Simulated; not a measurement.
**ZrOs: 7 runs along one coordinate**

System: ZrOs (2 atoms in the cell).
Method: DFT r2SCAN, scalar-relativistic, plane waves, PAW, no spin polarisation.

The 7 runs differ only in the geometry, by an even scaling of the cell at fixed fractional positions.

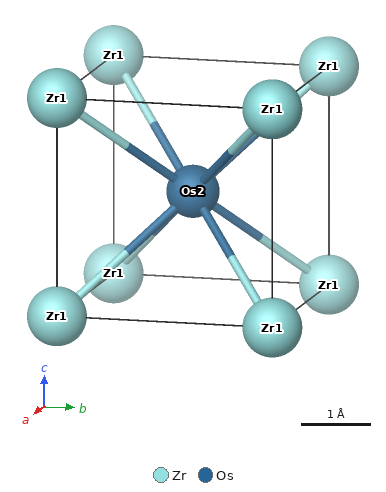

Figure 1. The structure of run 4 (ball-and-stick view of the cell of the calculation, seen slightly off an axis; atoms are numbered from 1 in the order of the input).

**Input of run 4**
```yaml
crystal:
  lattice:
    - [3.2709503699, 0.0, 0.0]
    - [0.0, 3.2709503699, 0.0]
    - [0.0, 0.0, 3.2709503699]
  atoms:
    - { symbol: Zr, position: [0.0, 0.0, 0.0] }
    - { symbol: Os, position: [0.5, 0.5, 0.5] }
basis:
  ecutwfc: 500
  ecutrho_ratio: 4
kpoints:
  mp_grid: { grid: [10, 10, 10] }
hamiltonian:
  xc: r2scan
scf:
  occupations: { method: gaussian, width: 0.05 }
output:
  forces: true
  stress: true
  eigenvalues: true
```

Command:
```bash
dft run input.yaml --threads 2 --pin off --max-ram 2662MiB --backend cpu --events-out ev --progress --plain --runs-dir out
```

Lattice vectors (Å) and fractional positions of run 4:
```
   3.270950    0.000000    0.000000
   0.000000    3.270950    0.000000
   0.000000    0.000000    3.270950
Zr  0.000000  0.000000  0.000000
Os  0.500000  0.500000  0.500000
```

Run 3 differs from it as follows:
```diff
-    - [3.2709503699, 0.0, 0.0]
-    - [0.0, 3.2709503699, 0.0]
-    - [0.0, 0.0, 3.2709503699]
+    - [3.2646289941, 0.0, 0.0]
+    - [0.0, 3.2646289941, 0.0]
+    - [0.0, 0.0, 3.2646289941]
```

**Results, with one run withheld**

```tsv
run	volume per atom (Å³)	free energy per atom, from the lowest run given (meV)	pressure (GPa)
1	16.798	20.89	9.91
2	17.148	5.03	4.70
3	17.397	?	?
4	17.498	0.00	0.00
5	17.722	1.95	−2.75
6	17.848	4.70	−4.22
7	18.723	52.78	−12.95
```

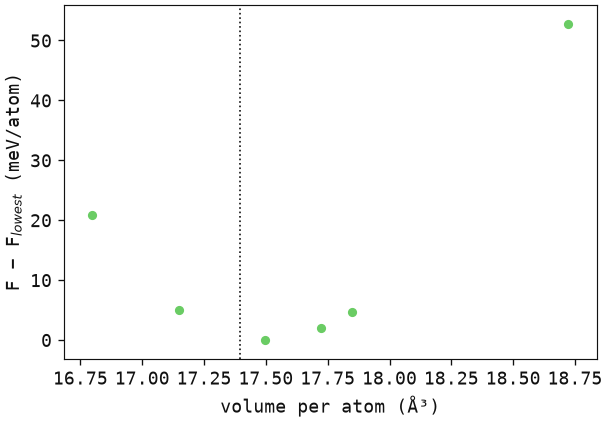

Figure 2. Free energy per atom of the runs given; the dotted line marks run 3.

Estimate the energy of run 3 from the others.

A cubic polynomial in V^(−2/3) (the Birch–Murnaghan form), fitted to the 6 runs given, misses them by under 0.01 meV per atom. With x = V^(−2/3) − 0.14776 Å⁻², it reads F = 0.46167 − 1512.9 x + 1.2388e+06 x² + 1.4872e+06 x³ (meV per atom). At run 3 it gives 0.41 meV per atom, and the run itself gives 0.41. The slope of the fit gives a pressure −dF/dV of 1.30 GPa there, and the run prints 1.31 GPa. The fit has its minimum at 17.498 Å³ per atom, where V d²F/dV² gives 222 GPa: the bulk modulus at this level, since symmetry fixes the shape and the positions.

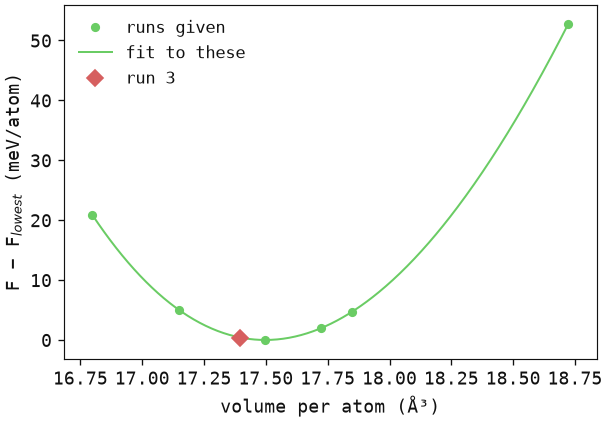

Figure 3. The fit and the withheld run.

**Output, shortened to warnings, some set-up lines, iterations and results (run 3)**
```
Basis set: ecut = 500 eV, 895 PW (Γ), exchange–correlation on 96×96×96 points (64 copies of the dense FFT grid, shifted against one another)
Symmetry: 48 space group operations
k-points: 56 of 1000
Initial density: superposition of atomic densities (neutral atoms: chi_scale 0, normalization atom), corrected by the library's trained network
[...]
SCF iter   1: F=—  HF=-15593.906602 eV  |F-HF|=—  |Δ(HF+E_count)|=         —  Δρ=1.84e-2  dr2=2.20e-1  dr2_τ=7.17e-2  ethr=1.77e-3  ⟨swp⟩=4.6  Hψ=4158  notcnv=0
SCF iter   2: F=—  HF=-15594.024460 eV  |F-HF|=—  |Δ(HF+E_count)|=   1.18e-1  Δρ=3.03e-2  dr2=6.37e-1  dr2_τ=1.03e-1  ethr=7.85e-4  ⟨swp⟩=2.2  Hψ=2013  notcnv=0  defer=4  …
SCF iter   3: F=—  HF=-15593.924805 eV  |F-HF|=—  |Δ(HF+E_count)|=   9.97e-2  Δρ=4.68e-3  dr2=4.24e-3  dr2_τ=3.83e-4  ethr=7.85e-4  ⟨swp⟩=2.1  Hψ=1563  notcnv=0  defer=4
SCF iter   4: F=—  HF=-15593.926038 eV  |F-HF|=—  |Δ(HF+E_count)|=   1.23e-3  Δρ=3.26e-3  dr2=7.36e-3  dr2_τ=6.25e-4  ethr=1.52e-5  ⟨swp⟩=2.0  Hψ=2012  notcnv=0  defer=4
SCF iter   5: F=—  HF=-15593.925078 eV  |F-HF|=—  |Δ(HF+E_count)|=   9.59e-4  Δρ=3.92e-4  dr2=1.05e-4  dr2_τ=1.17e-5  ethr=1.52e-5  ⟨swp⟩=2.2  Hψ=1329  notcnv=0  defer=4
SCF iter   6: F=—  HF=-15593.925066 eV  |F-HF|=—  |Δ(HF+E_count)|=   1.29e-5  Δρ=1.41e-4  dr2=1.13e-5  dr2_τ=1.07e-6  ethr=3.74e-7  ⟨swp⟩=1.8  Hψ=1066  notcnv=0  defer=4
SCF iter   7: F=—  HF=-15593.925060 eV  |F-HF|=—  |Δ(HF+E_count)|=   5.33e-6  Δρ=4.53e-6  dr2=1.09e-8  dr2_τ=3.07e-9  ethr=3.57e-10  ⟨swp⟩=4.7  Hψ=4821  notcnv=0
SCF iter   8: F=-15593.925060 eV  HF=-15593.925060 eV  |F-HF|=5.46e-12  |Δ(HF+E_count)|=   1.22e-9  Δρ=4.10e-7  dr2=2.63e-11  dr2_τ=2.70e-11  ethr=3.89e-11  ⟨swp⟩=2.0  …
SCF 1 converged in 8 iterations: F = -15593.925060 eV  dr2 = 2.63e-11
SCF converged after 8 iterations
Free energy (F): -15593.925060 eV
Harris-Foulkes:  -15593.925060 eV  (|F-HF|=5.46e-12)
Internal energy: -15593.924787 eV  (E = F + TS)
E sigma→0 (E₀):  -15593.924923 eV
Entropy (-TS):   -0.000273 eV (-0.137 meV/atom)
Fermi energy:    19.780310 eV
--- Per-component energies (eV) ---
  E_band       = -208.984586
  E_kinetic    = 898.862968
  E_local      = -1543.434489  (includes V_loc(G=0)·N_el)
  E_nonlocal   = 76.859569
  E_hartree    = 576.028822
  E_xc         = -409.871579
  E_vxc        = -526.922462  (∫ρ·V_xc dr)
  E_paw        = -12009.727026  (= ΣΔE_a)
  E_vpaw       = -297.318376  (= ΣTr[D̂ρ^β])
  E_aug_tail   = -0.000151  (compensation charges beyond the density's cutoff)
  E_vtau       = 30.910548  (kinetic-family band-sum trace: ∫τ·v_τ [+ j·A + Jᵃ·Aᵃ] dr)
  E_ewald      = -3182.093146
  E_core_change = -0.549754  (= ΣΔE_core)
  E_smearing   = -0.000273  (= −TS)
  E_closure    = -0.000000  (closes the sum)
  Σ components = -15593.925060   (vs F -15593.925060, Δ=0.00e0)
--- Forces (eV/Å), atoms counted from 1 ---
  atom   1  Zr    -0.00000000     0.00000000     0.00000000
  atom   2  Os     0.00000000    -0.00000000    -0.00000000
  max |Σ_I F_I| component: 2.27e-29 eV/Å
--- Stress (GPa, compression-positive) ---
        1.309703       0.000000       0.000000
        0.000000       1.309703       0.000000
        0.000000       0.000000       1.309703
  P = ⅓ Tr σ = 1.3097 GPa (13.097 kbar)
```

Notes: Spin–orbit coupling is left out, which matters for Os.

Timing: 7 timed runs behind this (r2SCAN single point; inputs of 2 atoms) took 2.6 to 3.9 s of wall time each (median 2.8 s), on 2 threads of Arm Neoverse V1. The hosts were shared, and the program was a development build.
